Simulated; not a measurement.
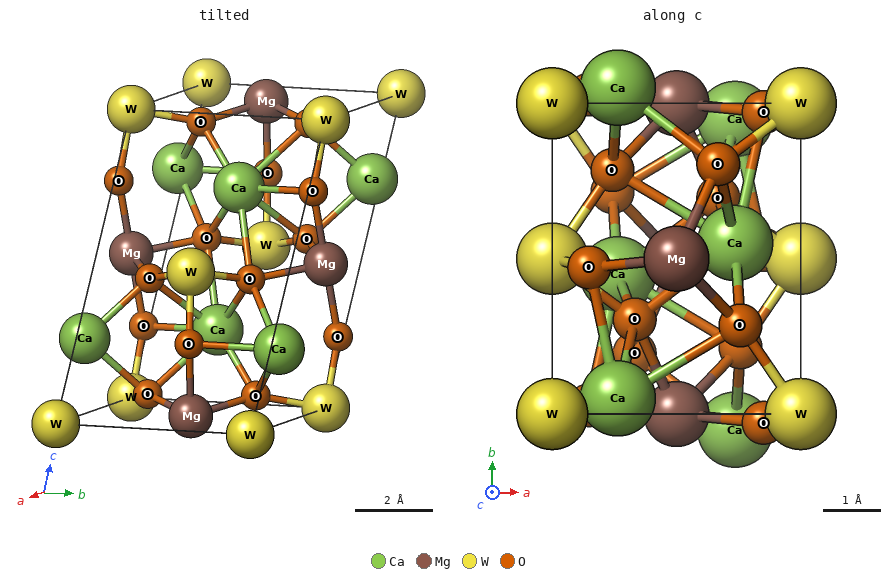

An orthographic ball-and-stick view of the structure, slightly off an axis and along the c axis. Atoms at the boundary of the conventional unit cell (the box) are drawn once for each face, edge or corner they touch.

The lattice constants are a = 5.365 Å, b = 5.492 Å, c = 9.326 Å, α = 90.00°, β = 125.03°, γ = 90.00°.

Question: Find the formula by counting the atoms in the cell.

Answer: Ca₂MgWO₆. The cell holds 4 Ca, 2 Mg, 2 W, 12 O, counting shared atoms by their share.

Question: Which of the 230 space groups is it?

Answer: P2_1/c (No. 14).

Question: Describe the connectivity.

Answer: The bonds build a three-dimensional framework.

It goes back to a measured structure from the Crystallography Open Database. The cell was then strained or its atoms displaced on purpose. An electronic-structure calculation with the program was run on it.

At this level of theory the cell isn't at rest (compressed, at 10 GPa), so its distances can differ from those at equilibrium, the more so the softer the solid.

The run behind this (20 atoms in its input) needed 74 s (wall time) on one thread of AMD EPYC 7R43 (Zen 3), with a peak memory of 0.85 GiB. Command: `dft run input.yaml --threads 1 --pin off --max-ram 3072MiB --backend cpu --events-out ev --progress --plain --runs-dir out`. The host was shared with other jobs. The program was a development build.
